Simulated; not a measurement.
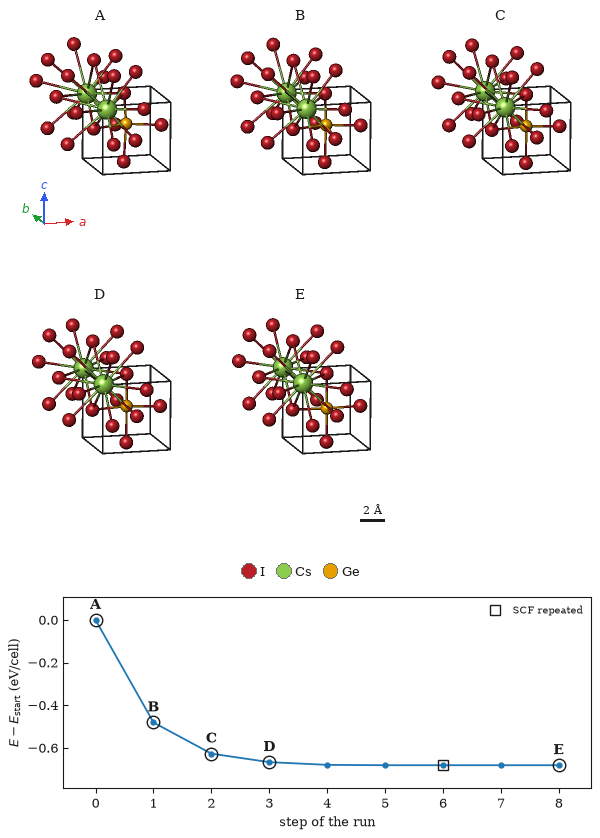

Frames of a relaxation of a crystal of CsGeI3 (a generated structure, set up in P1), marked on the history of the run. A ball-and-stick model of the cell of the calculation, seen slightly off an axis.

The start is a swapped structure.

These are results of an electronic-structure code, DFT, PAW plane waves, r2SCAN, not measurements.

The input:
```yaml
crystal:
  lattice:
    - [4.17987431, 2.45334419, 3.40863226]
    - [-4.27100848, 2.51884507, 3.47163447]
    - [0.01115864, -4.88052973, 3.37759246]
  atoms:
    - { symbol: I, position: [0.475029, 0.976542, 0.476881] }
    - { symbol: I, position: [0.471349, 0.532294, 0.039763] }
    - { symbol: I, position: [0.003926, 0.463573, 0.561753] }
    - { symbol: Cs, position: [0.061704, 0.999787, 0.945905] }
    - { symbol: Ge, position: [0.518403, 0.586795, 0.5759] }
kpoints:
  mp_grid: { grid: [3, 3, 3], shift: [0.0, 0.5, 0.0] }
magnetization:
  spin_polarized: false
scf:
  occupations: { method: fermi_dirac }
  lower_state_search: "off"
hamiltonian:
  pseudopotentials: { kind: paw }
  xc: r2scan
basis:
  ecutwfc: 500
  fft_grid_basis: typed
relax:
  max_steps: 40
output:
  forces: true
  stress: true
  eigenvalues: true
  populations: true
  elf: true
  write_potential: true
  volumetric_format: npy
  dos:
    e_range: [-12, 8]
    de: 0.05
    projected: { site_lists: { Cs: [Cs], Ge: [Ge], I: [I] } }
  bader: false
checkpoint:
  read: saved_state
```

Run as
```bash
dft run input.yaml --threads 2 --pin off --max-ram 3584MiB --backend cpu --events-out ev --progress --plain --runs-dir out
```

Describe the path.

The largest move is that of Cs4, 0.57 Å roughly along [−2 0 3]. By element the largest moves are Cs 0.57 Å, Ge 0.48 Å, I 0.35 Å. The cell doesn't change. Among the contacts that change: I3–Cs4 4.946 → 4.291 Å, I3–Cs4 (another image) 3.659 → 4.259 Å, I2–Cs4 4.777 → 4.216 Å, I1–Cs4 4.724 → 4.234 Å. Among the angles between lasting bonds that change: Cs4–I2–Cs4 159.6° → 179.5°, Cs4–I3–Cs4 160.0° → 179.3°, Ge5–I3–Ge5 151.6° → 169.5°. The space group stays P1 (No. 1). The energy falls by 0.681 eV per cell of the calculation in 7 accepted moves (8 points after the start). Largest force component: 1.8 eV/Å at the start, 0.0096 eV/Å at the end. 1 step only repeated the SCF at the same geometry. Cost: 2.7 min on 2 threads of Arm Neoverse V2 (shared host), peak memory 0.88 GiB. From step 0 to 1: I1 moves most (0.19 Å), energy −0.481 eV per cell of the calculation. From step 1 to 2: I3 moves most (0.20 Å), energy −0.146 eV per cell of the calculation. From step 2 to 3: Cs4 moves most (0.20 Å), energy −39.8 meV per cell of the calculation. From step 3 to 8: Ge5 moves most (0.21 Å), energy −14.5 meV per cell of the calculation.

```tsv
step	E − E(0), meV/atom	largest force component, eV/Å	note
0	0.00	1.7833	
1	-96.14	0.3410	
2	-125.38	0.1591	
3	-133.33	0.1103	
4	-135.88	0.0698	
5	-136.22	0.0070	
6	-136.22	0.0071	same geometry, SCF repeated
7	-136.22	0.0062	
8	-136.22	0.0096
```
